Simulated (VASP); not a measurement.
# BP in VASP: notebook, part 2 of 2

VASP 6.6.1. The steps go on from the part before.

## Step 3: Work function, HSE06

Input file POSCAR:

```
BP                                      
1.0
    3.2018179470      0.0000000000      0.0000000000
   -1.6009089735      2.7728556783      0.0000000000
    0.0000000000      0.0000000000     16.0000000000
  B               P             
     1     1
Direct
     0.3333330000000032    0.6666669999999968    0.5000000000000000
     0.6666669999999968    0.3333330000000032    0.5000000000000000
```

Input file INCAR.step1:

```
ALGO = Normal ; DIPOL = 0.5 0.5 0.500
EDIFF = 1E-5 ; ENCUT = 520
GGA = PE ; IDIPOL = 3
ISIF = 2 ; ISMEAR = 0
KPAR = 4 ; LASPH = True
LDIPOL = True ; LREAL = False
LWAVE = True ; NELM = 80
PREC = Accurate ; SIGMA = 0.03
```

Input file INCAR.step2:

```
ALGO = Normal ; DIPOL = 0.5 0.5 0.500
EDIFF = 1E-6 ; ENCUT = 520
GGA = PE ; HFSCREEN = 0.2
IDIPOL = 3 ; ISIF = 2
ISMEAR = 0 ; ISTART = 1
KPAR = 4 ; LASPH = True
LCHARG = True ; LDIPOL = True
LHFCALC = True ; LREAL = False
LVACPOTAV = True ; LVHAR = True
LWAVE = False ; NELM = 80
PREC = Accurate ; PRECFOCK = Fast
SIGMA = 0.03
```

Input file KPOINTS:

```
k-points
0
Gamma
  6 6 1
```

Potentials or basis: VASP PAW PBE potentials, release 64 (B, P).

Run with:

```
$ cat potpaw_PBE.64/B/POTCAR potpaw_PBE.64/P/POTCAR > POTCAR
$ cp INCAR.step1 INCAR
$ mpirun -np 4 vasp_std > vasp.out
$ cp INCAR.step2 INCAR
$ mpirun -np 4 vasp_std > vasp.out
```

OUTCAR:

```text
EDIFF = 1E-6
   ENCUT = 520
   GGA = PE
   HFSCREEN = 0.2
   ISIF = 2
   ISMEAR = 0
   ISTART = 1
   LASPH = True
   LHFCALC = True
   LREAL = False
   NELM = 80
   PREC = Accurate
   PRECFOCK = Fast

 ion  position               nearest neighbor table
   1  0.333  0.667  0.500-   2 1.85   2 1.85   2 1.85
   2  0.667  0.333  0.500-   1 1.85   1 1.85   1 1.85

  LATTYP: Found a hexagonal cell.
 ALAT       =     3.2018179470
 C/A-ratio  =     4.9971610706

  Lattice vectors:

 A1 = (   3.2018179470,   0.0000000000,   0.0000000000)
 A2 = (  -1.6009089735,   2.7728556783,   0.0000000000)
 A3 = (   0.0000000000,   0.0000000000,  16.0000000000)

Analysis of symmetry for initial positions (statically):
=====================================================================
 Subroutine PRICEL returns:
 Original cell was already a primitive cell.

 Routine SETGRP: Setting up the symmetry group for a
 hexagonal supercell.

 Subroutine GETGRP returns: Found 12 space group operations
 (whereof 12 operations were pure point group operations)
 out of a pool of 24 trial point group operations.

[... 162 lines left out ...]

 k-point     1 :       0.0000    0.0000    0.0000
  band No.  band energies     occupation
      1     -18.8099      2.00000
      2      -8.1944      2.00000
      3      -5.4589      2.00000
      4      -5.4588      2.00000
      5       0.8823      0.00000
      6       2.0941      0.00000
      7       2.1879      0.00000
      8       2.1880      0.00000
[... 56 lines left out ...]
 k-point     7 :       0.3333    0.3333    0.0000
  band No.  band energies     occupation
      1     -14.9152      2.00000
      2     -12.4633      2.00000
      3     -10.5047      2.00000
      4      -3.3910      2.00000
      5      -2.0224      0.00000
      6       3.6839      0.00000
      7       4.9737      0.00000
      8       5.9916      0.00000

------------------------ aborting loop because EDIFF is reached ----------------------------------------

  FORCE on cell =-STRESS in cart. coord.  units (eV):
  Direction    XX          YY          ZZ          XY          YZ          ZX
  --------------------------------------------------------------------------------------
  -------------------------------------------------------------------------------------
  Total       -0.1539233     -0.1539233     -0.0349214      0.0000000      0.0000000      0.0000000
  in kB       -1.7360849     -1.7360849     -0.3938753      0.0000000      0.0000000      0.0000000
  external PRESSURE =      -1.2886817 kB  Pullay stress =       0.0000000 kB

 VOLUME and BASIS-vectors are now :
 -----------------------------------------------------------------------------
  energy-cutoff  :      520.00
  volume of cell :      142.05
      direct lattice vectors                 reciprocal lattice vectors
     3.201817947  0.000000000  0.000000000     0.312322567  0.180319518  0.000000000
    -1.600908973  2.772855678  0.000000000     0.000000000  0.360639036  0.000000000
     0.000000000  0.000000000 16.000000000     0.000000000  0.000000000  0.062500000

 POSITION                                       TOTAL-FORCE (eV/Angst)
 -----------------------------------------------------------------------------------
     -0.00000      1.84857      8.00000         0.000000     -0.000000      0.000000
      1.60091      0.92428      8.00000        -0.000000      0.000000      0.000000
 -----------------------------------------------------------------------------------
    total drift:                               -0.000134      0.000054      0.000001

  FREE ENERGIE OF THE ION-ELECTRON SYSTEM (eV)
  ---------------------------------------------------
  free  energy   TOTEN  =       -13.9746201025 eV

  energy  without entropy=      -13.9746201025  energy(sigma->0) =      -13.97462010

 vacuum level on the upper side and lower side of the slab         2.022         2.022
```

OUTCAR.step1:

```text
EDIFF = 1E-5
   ENCUT = 520
   GGA = PE
   ISIF = 2
   ISMEAR = 0
   LASPH = True
   LREAL = False
   NELM = 80
[... 283 lines left out ...]
     -0.00000      1.84857      8.00000         0.000000      0.000000      0.000000
      1.60091      0.92428      8.00000        -0.000000      0.000000      0.000000
 -----------------------------------------------------------------------------------
    total drift:                               -0.000144      0.000083      0.000000

  FREE ENERGIE OF THE ION-ELECTRON SYSTEM (eV)
  ---------------------------------------------------
  free  energy   TOTEN  =       -12.1594278627 eV

  energy  without entropy=      -12.1594278627  energy(sigma->0) =      -12.15942786

 vacuum level on the upper side and lower side of the slab         1.884         1.884
```

OSZICAR.step1:

```text
N       E                     dE             d eps       ncg     rms          rms(c)
DAV:   1     0.498702510162E+02    0.49870E+02   -0.27441E+03   112   0.669E+02
DAV:   2    -0.946932690004E+01   -0.59340E+02   -0.52373E+02   152   0.119E+02
DAV:   3    -0.129903749108E+02   -0.35210E+01   -0.35195E+01   168   0.425E+01
DAV:   4    -0.130242375748E+02   -0.33863E-01   -0.33859E-01   168   0.419E+00
DAV:   5    -0.130243829045E+02   -0.14533E-03   -0.14533E-03   192   0.251E-01    0.724E+00
DAV:   6    -0.123316651289E+02    0.69272E+00   -0.21890E+00   136   0.749E+00    0.384E+00
DAV:   7    -0.121804837904E+02    0.15118E+00   -0.28482E-01   192   0.334E+00    0.138E+00
DAV:   8    -0.121611544823E+02    0.19329E-01   -0.62557E-02   184   0.148E+00    0.307E-01
DAV:   9    -0.121582973593E+02    0.28571E-02   -0.21986E-03   200   0.359E-01    0.192E-01
DAV:  10    -0.121586350167E+02   -0.33766E-03   -0.34162E-04   144   0.124E-01    0.706E-02
DAV:  11    -0.121584972106E+02    0.13781E-03   -0.16625E-03   144   0.183E-01    0.332E-02
DAV:  12    -0.121587056203E+02   -0.20841E-03   -0.18954E-05   152   0.318E-02    0.216E-02
DAV:  13    -0.121589288304E+02   -0.22321E-03   -0.10244E-04   128   0.503E-02    0.903E-03
DAV:  14    -0.121590659071E+02   -0.13708E-03   -0.66560E-06   184   0.105E-02    0.689E-03
DAV:  15    -0.121593331764E+02   -0.26727E-03   -0.45320E-05   144   0.241E-02    0.373E-03
DAV:  16    -0.121593978382E+02   -0.64662E-04   -0.51120E-06   168   0.879E-03    0.981E-04
DAV:  17    -0.121594220132E+02   -0.24175E-04   -0.18028E-06   144   0.458E-03    0.727E-04
DAV:  18    -0.121594278627E+02   -0.58495E-05   -0.25025E-07   152   0.204E-03
   1 F= -.12159428E+02 E0= -.12159428E+02  d E =-.227655E-19
```

Wall time 28 s (4 MPI ranks of Intel Xeon Platinum 8559C (Emerald Rapids), shared host); peak memory 0.32 GiB.

Results:

- Free energy: -13.9746 eV
- Band gap on the k mesh: 1.37 eV, direct
- Ionisation potential of the upper face: 5.41 eV

Levels at points of the mesh, in eV from the valence-band top:
```
           k point  band 2  band 3  band 4  band 5  band 6  band 7
(0.00, 0.00, 0.00)   -4.80   -2.07   -2.07    4.27    5.49    5.58
(0.50, 0.00, 0.00)   -9.49   -4.25   -1.21    1.99    3.62    8.56
```

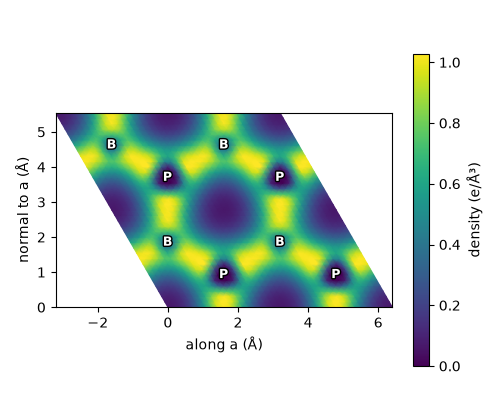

Electron density as the program wrote it (valence pseudo-density with compensation charges) in the ab plane at z = 0.500 (fractional), which holds B and P.

Caveat: the PAW data sets were made with another functional, which shifts forces and pressure a little.
